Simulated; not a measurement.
# Band-structure calculation, with input and output: GaN

The run: band-structure calculation of GaN (Fm-3m, 2 atoms in the cell). Method and program: DFT, r2SCAN, plane waves, PAW, no spin polarisation.

The structure was built on a prototype by a generator. The geometry comes from this level: r2SCAN (a point of a series of strains). Figures and captions count atoms from 1; the log counts them from 0 in places.

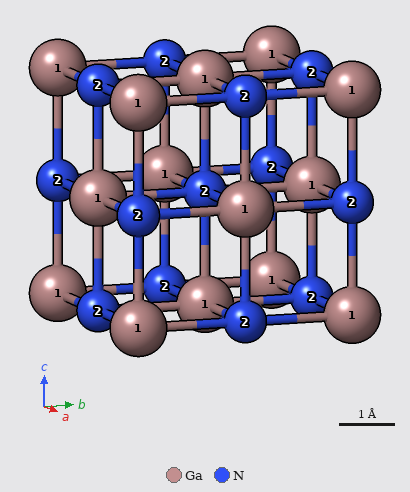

Fig. 1: The input geometry (ball-and-stick view of the cell 4 times as large as that of the calculation, set on its symmetry axes, seen slightly off an axis; atoms are numbered from 1 in the order of the input). An atom can appear more than once, as a periodic image. Near neighbours in the periodic cell (some may lie outside the picture): Ga has 6 N at 2.11 Å; N has 6 Ga at 2.11 Å.

## Input file
```yaml
crystal:
  lattice:
    - [0.0, 2.1085152343, 2.1085152343]
    - [2.1085152343, 0.0, 2.1085152343]
    - [2.1085152343, 2.1085152343, 0.0]
  atoms:
    - { symbol: Ga, position: [0.0, 0.0, 0.0] }
    - { symbol: "N", position: [0.5, 0.5, 0.5] }
kpoints:
  mp_grid: { grid: [10, 10, 10] }
  band_path:
    path:
      - [0.0, 0.0, 0.0]
      - [0.5, 0.0, 0.5]
      - [0.625, 0.25, 0.625]
      - [0.375, 0.375, 0.75]
      - [0.5, 0.5, 0.5]
      - [0.5, 0.25, 0.75]
      - [0.0, 0.174479, -0.177083]
      - [0.0, 0.5, 0.5]
    npoints: 1
hamiltonian:
  xc: r2scan
scf:
  occupations: { method: fixed }
  n_extra_bands: 4
output:
  forces: true
  stress: true
  eigenvalues: true
  write_density: true
  write_potential: true
  elf: true
  volumetric_format: npy
```

Launch command:
```bash
dft run input.yaml --threads 2 --pin off --max-ram 29491MiB --backend cpu --events-out ev --progress --plain --runs-dir out
```

## What the program printed
```
scf.n_extra_bands = 4 over 9 filled bands (N_el = 18.0): the run solves 13 bands
Engine: dft, x86_64-unknown-linux-gnu
Pseudopotentials: kind: paw
Pseudopotential: Ga, paw, valence charge 13, recommended cutoff 500 eV (meta_gga), Ga.paw
Pseudopotential: N, paw, valence charge 5, recommended cutoff 500 eV (meta_gga), N.paw
Functional definition: r2SCAN
  parameter k0 = 0.174
  parameter k1 = 0.065
  parameter a1 = 4.9479
  exchange = r2scan_x(k0 = k0, k1 = k1, a1 = a1)
  correlation = r2scan_c
Crystal: 2 atoms, lattice volume = 18.748 Å³
Basis set: ecut = 500 eV, 531 PW (Γ), exchange–correlation on 96×96×96 points (64 copies of the dense FFT grid, shifted against one another)
Bands: 13, of which v1, the nominal top of the filled ones, is band 9 counted from 1 (8 counted from 0)
Symmetry: 48 space group operations
Space group: Fm-3m (ITA 225), of the structure as read, at distance tolerance 2.7e-5 Å
k-points: 47 of 1000
Non-local potential: Ga, projectors of the file, l = 0: 2, l = 1: 2, l = 2: 3, l = 3: 1
Non-local potential: N, projectors of the file, l = 0: 2, l = 1: 2, l = 2: 1
PAW form: soft (Blöchl's): semilocal exchange-correlation on the pseudo side does not see the compensation charge
PAW frozen core: Ga, regenerated for the run's functional (the file was generated under x = pbe(κ = 0.804, μ = 0.2195149727645171), c = pbe(β = 0.06672455060314922))
PAW frozen core: N, regenerated for the run's functional (the file was generated under x = pbe(κ = 0.804, μ = 0.2195149727645171), c = pbe(β = 0.06672455060314922))
PAW one-centre angular grid: Ga, 590 points (default); XC on 160 Gauss nodes
PAW one-centre angular grid: N, 302 points (default); XC on 160 Gauss nodes
Initial density: superposition of atomic densities (neutral atoms: chi_scale 0, normalization atom), corrected by the library's trained network
Initial wavefunctions: pseudopotential atomic-orbital guess
Functional: x = r2scan, c = r2scan; τ floored in thin density (d = 2e-4 eV/Å³)
SCF iter   1: F=—  HF=-4175.381602 eV  |F-HF|=—  |Δ(HF+E_count)|=         —  Δρ=1.66e-2  dr2=1.81e-2  dr2_τ=9.31e-2  ethr=1.77e-3  ⟨swp⟩=4.2  Hψ=2839  notcnv=0  defer=64
preconditioner: auto → none  [insulator: Δε(μ)=1.147 eV  Ē_g=20.646 eV  n_scr=8 (ndim 8)  ℏωp=36.4 eV  f_vac=0.000  ε∞_Penn≈4.1]
SCF iter   2: F=—  HF=-4175.437084 eV  |F-HF|=—  |Δ(HF+E_count)|=   5.55e-2  Δρ=6.88e-3  dr2=4.74e-3  dr2_τ=8.86e-5  ethr=1.00e-4  ⟨swp⟩=2.3  Hψ=1539  notcnv=0  defer=88
SCF iter   3: F=—  HF=-4175.437452 eV  |F-HF|=—  |Δ(HF+E_count)|=   3.68e-4  Δρ=4.10e-3  dr2=1.13e-3  dr2_τ=1.22e-4  ethr=2.63e-5  ⟨swp⟩=2.4  Hψ=1064  notcnv=0  defer=89
SCF iter   4: F=—  HF=-4175.437427 eV  |F-HF|=—  |Δ(HF+E_count)|=   2.50e-5  Δρ=1.00e-3  dr2=1.45e-4  dr2_τ=4.04e-5  ethr=6.30e-6  ⟨swp⟩=2.7  Hψ=1055  notcnv=0  defer=89
SCF iter   5: F=—  HF=-4175.437403 eV  |F-HF|=—  |Δ(HF+E_count)|=   2.33e-5  Δρ=1.74e-4  dr2=5.54e-6  dr2_τ=3.56e-7  ethr=8.06e-7  ⟨swp⟩=2.1  Hψ=861  notcnv=0  defer=51
SCF iter   6: F=—  HF=-4175.437404 eV  |F-HF|=—  |Δ(HF+E_count)|=   6.98e-7  Δρ=1.09e-4  dr2=2.22e-6  dr2_τ=1.55e-7  ethr=3.08e-8  ⟨swp⟩=2.0  Hψ=1016  notcnv=0
SCF iter   7: F=—  HF=-4175.437404 eV  |F-HF|=—  |Δ(HF+E_count)|=   3.87e-7  Δρ=5.39e-5  dr2=5.54e-7  dr2_τ=6.58e-9  ethr=1.23e-8  ⟨swp⟩=1.0  Hψ=614  notcnv=0
SCF iter   8: F=-4175.437404 eV  HF=-4175.437404 eV  |F-HF|=2.04e-8  |Δ(HF+E_count)|=   1.15e-7  Δρ=1.26e-5  dr2=3.12e-8  dr2_τ=3.12e-10  ethr=5.56e-10  ⟨swp⟩=7.2  Hψ=4012  notcnv=0
SCF 1 converged in 8 iterations: F = -4175.437404 eV  dr2 = 3.12e-8
  greatest PAW one-centre occupation: 0.996 electrons in one spin orbital (limit 2), on the Ga atom at site 0 (counted from 0), in its partial waves of l = 2
NSCF: frozen V_eff on 8 k-points
SCF converged after 8 iterations
Free energy (F): -4175.437404 eV
Harris-Foulkes:  -4175.437404 eV  (|F-HF|=2.04e-8)
Internal energy: -4175.437404 eV  (E = F + TS)
E sigma→0 (E₀):  -4175.437404 eV
Fermi energy:    13.029379 eV
--- Per-component energies (eV) ---
  E_band       = 38.698025
  E_kinetic    = 248.508467
  E_local      = -1664.616492  (includes V_loc(G=0)·N_el)
  E_nonlocal   = 479.643991
  E_hartree    = 785.207481
  E_xc         = -121.590257
  E_vxc        = -143.119893  (∫ρ·V_xc dr)
  E_paw        = -2141.441047  (= ΣΔE_a)
  E_vpaw       = -459.691199  (= ΣTr[D̂ρ^β])
  E_aug_tail   = -0.000015  (compensation charges beyond the density's cutoff)
  E_vtau       = 7.559730  (kinetic-family band-sum trace: ∫τ·v_τ [+ j·A + Jᵃ·Aᵃ] dr)
  E_ewald      = -1760.466898
  E_core_change = -0.682634  (= ΣΔE_core)
  E_smearing   = -0.000000  (= −TS)
  E_closure    = 0.000000  (closes the sum)
  Σ components = -4175.437404   (vs F -4175.437404, Δ=0.00e0)
--- Forces (eV/Å), atoms counted from 1 ---
  atom   1  Ga    -0.00000000     0.00000000     0.00000000
  atom   2  N      0.00000000    -0.00000000     0.00000000
  max |Σ_I F_I| component: 3.62e-30 eV/Å
--- Stress (GPa, compression-positive) ---
       -0.017554       0.000000      -0.000000
        0.000000      -0.017554       0.000000
        0.000000       0.000000      -0.017554
  P = ⅓ Tr σ = -0.0176 GPa (-0.176 kbar)
--- Band table (eV; the first three rows and the last of 47) ---
  k-point 0: bands = ["-5.0726", "-1.4398", "-1.4398", "-1.4398", "-1.3593", "-1.3593", "12.5377", "12.5377", "12.5377", "15.9151", "28.4492", "28.4492", "28.4492"]
  k-point 1: bands = ["-4.8759", "-1.4474", "-1.4316", "-1.4316", "-1.3721", "-1.3721", "11.3644", "12.5594", "12.5594", "16.8694", "26.2023", "27.8442", "27.8442"]
  k-point 2: bands = ["-4.3073", "-1.4680", "-1.4661", "-1.4661", "-1.3492", "-1.3492", "9.2674", "12.6253", "12.6253", "18.1998", "24.1769", "26.0803", "26.0803"]
  k-point 46: bands = ["-3.1472", "-1.4949", "-1.4212", "-1.3595", "-1.1631", "1.2094", "6.9978", "8.2253", "8.5594", "18.2055", "23.6203", "24.4752", "24.9830"]
```

## File bands.tsv
```
# k_distance	band_0	band_1	band_2	band_3	band_4	band_5	band_6	band_7	band_8	band_9	band_10	band_11	band_12
# fermi_ev = 13.029379
# lock_threshold_ev = 1e-6
# [0, 0, 0] at k_distance = 0.000000
# [0.5, 0, 0.5] at k_distance = 1.489955
# [0.625, 0.25, 0.625] at k_distance = 2.016734
# [0.375, 0.375, 0.75] at k_distance = 2.929141
# [0.5, 0.5, 0.5] at k_distance = 3.841548
# [0.5, 0.25, 0.75] at k_distance = 4.895105
# [0, 0.174479, -0.177083] at k_distance = 7.106535
# [0, 0.5, 0.5] at k_distance = 8.773958
# levels_relative_to = fermi_ev
# free_energy_ev = -4175.437404
# largest_residual_norms_ev = 2.273e-4 3.845e-4 3.681e-4 6.294e-4 5.575e-4 4.640e-4 1.376e-4 8.745e-4 1.186e-3 1.097e-3 1.165e-3 1.090e-3 8.269e-4
0.000000	-18.102007	-14.469210	-14.469210	-14.469210	-14.388711	-14.388711	-0.491631	-0.491631	-0.491631	2.885733	15.419848	15.419848	15.419848
1.489955	-16.484590	-14.642722	-14.279482	-14.192552	-14.192552	-11.578181	-7.251806	-3.109449	-3.109449	1.200889	8.507730	13.160236	15.781952
2.016734	-16.168610	-14.570385	-14.422812	-14.323783	-14.227672	-12.026299	-6.260221	-5.762810	-2.152174	3.820584	9.828930	12.300457	13.629112
2.929141	-16.168610	-14.570385	-14.422812	-14.323783	-14.227672	-12.026299	-6.260221	-5.762810	-2.152174	3.820584	9.828930	12.300457	13.629112
3.841548	-15.014802	-14.668310	-14.651081	-14.651081	-14.248643	-14.248643	-8.363997	-0.155745	-0.155745	5.426016	9.897486	9.897486	10.454487
4.895105	-16.137794	-14.474805	-14.460506	-14.460506	-14.192459	-11.846111	-5.440115	-5.440115	-4.565929	5.781898	10.792127	11.316076	11.316076
7.106535	-16.670496	-14.546611	-14.536466	-14.505294	-14.384417	-14.204088	-4.792246	-2.251759	0.041422	6.742177	9.755670	10.869626	11.695092
8.773958	-16.484590	-14.642722	-14.279482	-14.192552	-14.192552	-11.578181	-7.251806	-3.109449	-3.109449	1.200889	8.507730	13.160236	15.781952
```

## File rho_z.tsv
```
# z_ang	rho[e/angstrom^3]
# format = dft-planar-average/11
# lattice	0.000000000	2.108515234	2.108515234
# lattice	2.108515234	0.000000000	2.108515234
# lattice	2.108515234	2.108515234	0.000000000
# sites	2
# site	31	0.000000000	0.000000000	0.000000000
# site	7	2.108515234	2.108515234	2.108515234
0.000000	2.318930e0
0.124245	2.113108e0
0.248491	1.625018e0
0.372736	1.114787e0
0.496982	7.579299e-1
0.621227	5.792318e-1
0.745473	5.262223e-1
0.869718	5.443259e-1
0.993964	5.977096e-1
1.118209	6.610924e-1
1.242455	7.147397e-1
1.366700	7.479987e-1
1.490945	7.589196e-1
1.615191	7.479987e-1
1.739436	7.147397e-1
1.863682	6.610924e-1
1.987927	5.977096e-1
2.112173	5.443259e-1
2.236418	5.262223e-1
2.360664	5.792318e-1
2.484909	7.579299e-1
2.609154	1.114787e0
2.733400	1.625018e0
2.857645	2.113108e0
```

## File v_z.tsv
```
# z_ang	v_es[eV]	v_tot[eV]
# format = dft-planar-average/11
# xc	r2scan
# density_cutoff_ev	2000
# datasets	Ga=:simpson_from_first_knot:soft:shift=0	N=:simpson_from_first_knot:soft:shift=0
# lattice	0.000000000	2.108515234	2.108515234
# lattice	2.108515234	0.000000000	2.108515234
# lattice	2.108515234	2.108515234	0.000000000
# sites	2
# site	31	0.000000000	0.000000000	0.000000000
# site	7	2.108515234	2.108515234	2.108515234
0.000000	5.452085e0	-6.202580e0
0.124245	5.536269e0	-6.171554e0
0.248491	5.788603e0	-6.096320e0
0.372736	6.199369e0	-5.884689e0
0.496982	6.756189e0	-5.432879e0
0.621227	7.270543e0	-5.064603e0
0.745473	7.509796e0	-5.104781e0
0.869718	7.449927e0	-5.465688e0
0.993964	7.151223e0	-6.017890e0
1.118209	6.656573e0	-6.676278e0
1.242455	6.049584e0	-7.339312e0
1.366700	5.540686e0	-7.889559e0
1.490945	5.347600e0	-8.116059e0
1.615191	5.540686e0	-7.889559e0
1.739436	6.049584e0	-7.339312e0
1.863682	6.656573e0	-6.676278e0
1.987927	7.151223e0	-6.017890e0
2.112173	7.449927e0	-5.465688e0
2.236418	7.509796e0	-5.104781e0
2.360664	7.270543e0	-5.064603e0
2.484909	6.756189e0	-5.432879e0
2.609154	6.199369e0	-5.884689e0
2.733400	5.788603e0	-6.096320e0
2.857645	5.536269e0	-6.171554e0
```

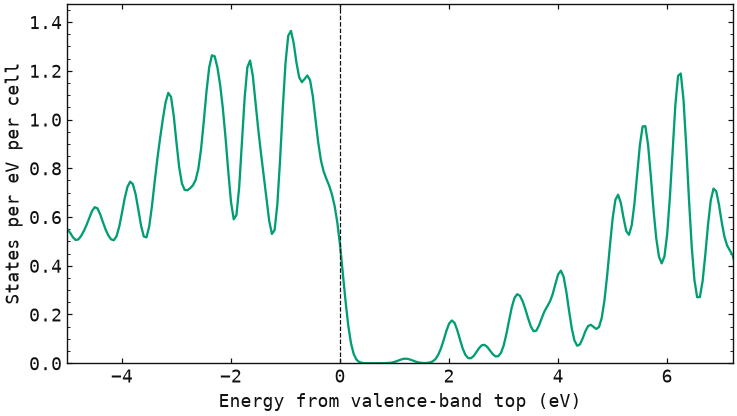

Fig. 2: Density of states (the curve is built from the levels of the k mesh with Gaussians 0.3 eV wide, which also blur the band edges), with energies from the valence-band top. There is a gap of 1.20 eV on the k-point mesh. Small ripples come from the finite k-point mesh.

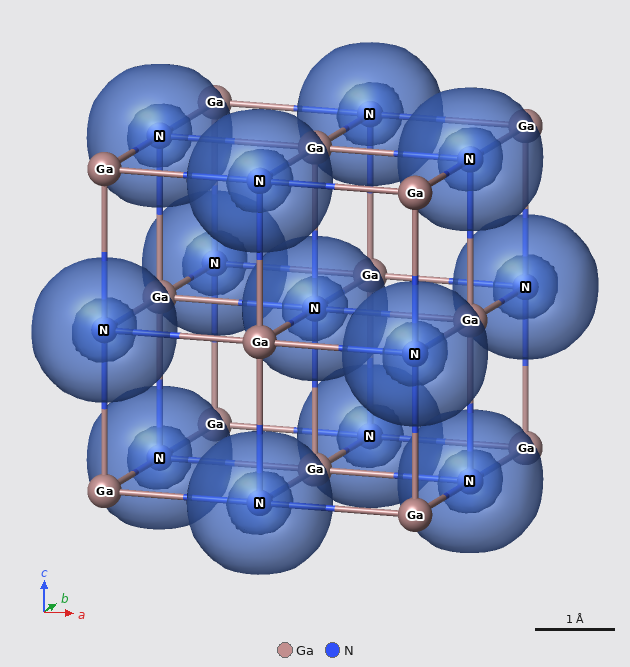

Fig. 3: Isosurface of the ELF at 0.65 (blue), seen slightly off an axis. Only the valence region is drawn (cores and ρ < 0.01 e/Å³ removed). Sticks mark near contacts. The outline is the cell set on symmetry axes. Values along some short contacts: Ga–N (2.11 Å): the ELF is about 0.40 at the midpoint. In a PAW calculation such maps are meaningful between the atoms, not at the nuclei.

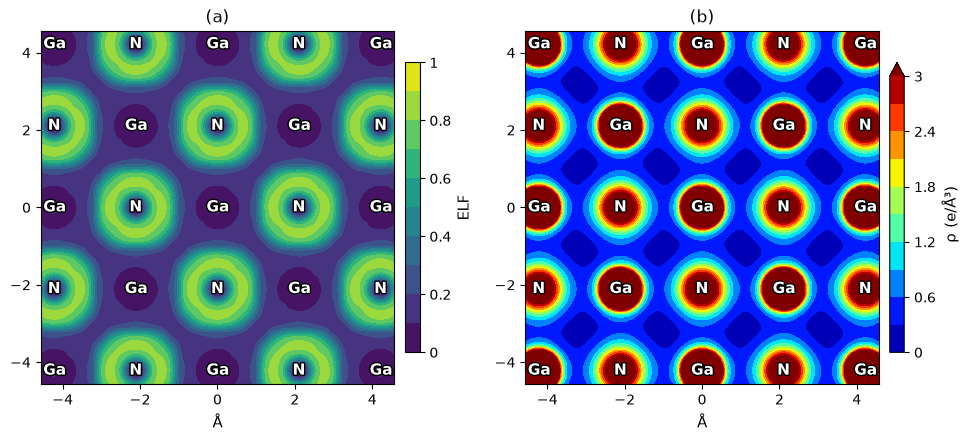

Fig. 4: (a) ELF; (b) valence electron density on the (001) plane of the conventional cell. The section cuts through Ga and N sites. Ga–N (2.11 Å): ρ at the midpoint is about 0.53 e/Å³; the ELF is about 0.40 at the midpoint. Away from the nuclei the density in this plane falls to 0.18 e/Å³ at its lowest.

## Summary

```csv
quantity,value
outcome,converged
space group (tolerance 0.01 Å),Fm-3m (225)
electrons treated,18
free energy,−4175.4374 eV
Fermi energy,13.029 eV
gap on the k-point mesh,1.20 eV
pressure,−0.02 GPa
largest force (length of the vector),under 0.001 eV/Å
hardware,"2 threads of AMD EPYC (Zen 3), 1656 GiB of memory available, shared host"
wall time,1.3 s (CPU time 2.3 s)
peak memory,0.37 GiB
```
